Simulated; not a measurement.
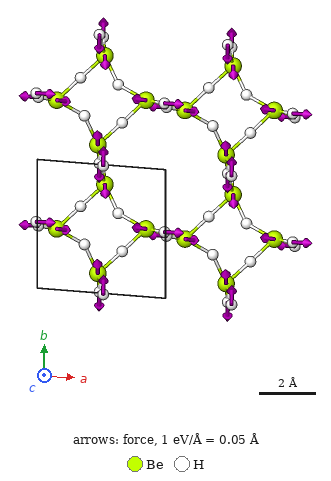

Starting geometry of a crystal of BeH2 (a generated structure, set up in C222_1) (coarse preliminary run) with the computed forces as purple arrows. A ball-and-stick model of the cell of the calculation, repeated 2 × 2 × 1 with one cell outlined, seen along the c axis.

The calculation used DFT PBE, scalar-relativistic, plane waves, PAW. Settings: plane-wave cutoff 420 eV; k-point mesh 4 × 4 × 6; occupations gaussian; smearing width 0.1 eV; no spin polarisation; cell and atoms relaxed; force threshold 0.04 eV/Å; at most 70 steps.

Question: Is this structure relaxed? If not, where do the atoms go?

Answer: It isn't relaxed: the largest force vector, on H atoms, is 19.18 eV/Å. The final displacements have little in common with the starting forces (cosine between the two patterns 0.12). After 10 accepted moves (12 points after the start) the energy has fallen by 17.025 eV per cell of the calculation. Largest force component: 13 eV/Å at the start, 0.0041 eV/Å at the end. Pressure: 62.86 GPa at the start and 0.05 GPa at the end. The SCF was repeated twice at an unchanged geometry on a basis and grid sized afresh for the cell, which shifted the energy by 51.4 meV per cell of the calculation at most. The largest moves relative to the cell, 0.89 Å, are those of H atoms. Largest moves by element: H 0.89 Å, Be 0.32 Å. The volume changes by +25.4 %, with a = b 4.600 → 4.913 Å (+6.8 %), c 3.683 → 4.047 Å (+9.9 %), γ 94.5° → 85.7°. Near-neighbour distances that change, for instance: Be–H 0.888 → 1.424 Å, Be–H 1.245 → 1.435 Å, Be–H 1.479 → 1.433 Å. Bond angles that change, for instance: Be–H–Be 178.8° → 124.2°, H–Be–H 155.8° → 107.8°, Be–H–Be 161.9° → 124.1°. The space group stays C222_1 (No. 20).

Time and hardware: the PBE cell relaxation behind this (12 atoms in its input) needed 63 s on one thread of Arm Neoverse V1, with a peak memory of 0.33 GiB. Launch command: `dft run input.yaml --threads 1 --pin off --max-ram 2560MiB --backend cpu --events-out ev --progress --plain --runs-dir out`. The host was shared with other jobs. The program was a development build.
